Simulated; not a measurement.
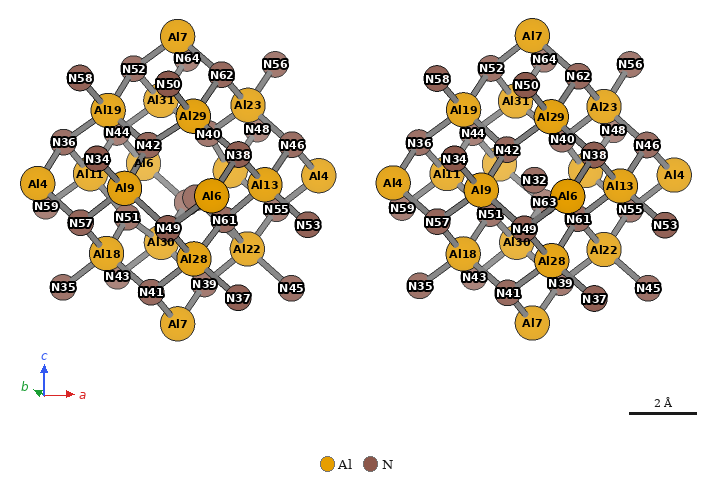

Two geometries of a defect cell of composition Al31N33 (cell charge −2), drawn at one scale. One is the start of a relaxation, the other its converged end. The picture is a ball-and-stick view of the atoms within 5.0 Å of the atom that moves most (axes of the cell of the calculation (origin shifted)), seen slightly off an axis.

Level of theory: DFT, PBEsol, PAW, plane waves. (plane-wave cutoff 420 eV; k-point mesh 1 × 1 × 1; mesh shifted by (0.25, 0.25, 0.25); no spin polarisation; atoms relaxed in a fixed cell; force threshold 0.03 eV/Å; at most 80 steps)

### Which geometry has the lower energy?

The left one is the relaxed one. The energy falls by 3.792 eV per cell of the calculation in 10 geometry steps. The largest force component goes from 1.2 to 0.02 eV/Å. An N atom moves most: 0.81 Å along [3 1 −3]. By element the largest moves are N 0.81 Å, Al 0.09 Å. The lattice vectors keep their values. Near-neighbour distances that change, for instance: N–N 1.916 → 2.886 Å, Al–N 3.072 → 2.262 Å, N–N 1.875 → 1.456 Å, N–N 1.906 → 2.263 Å. New near contacts form, among them: Al–N (3.07 → 2.26 Å), N–N (1.87 → 1.46 Å). Bond angles that change, for instance: N–Al–N 108.1° → 116.7°, N–Al–N 110.8° → 102.6°, N–Al–N 109.0° → 100.9°. Cost: 46 s on 7 threads of Arm Neoverse-V2, peak memory 1.2 GiB.

Limits of the set-up: the cell is charged, on a uniform background, and energies carry no finite-size correction.
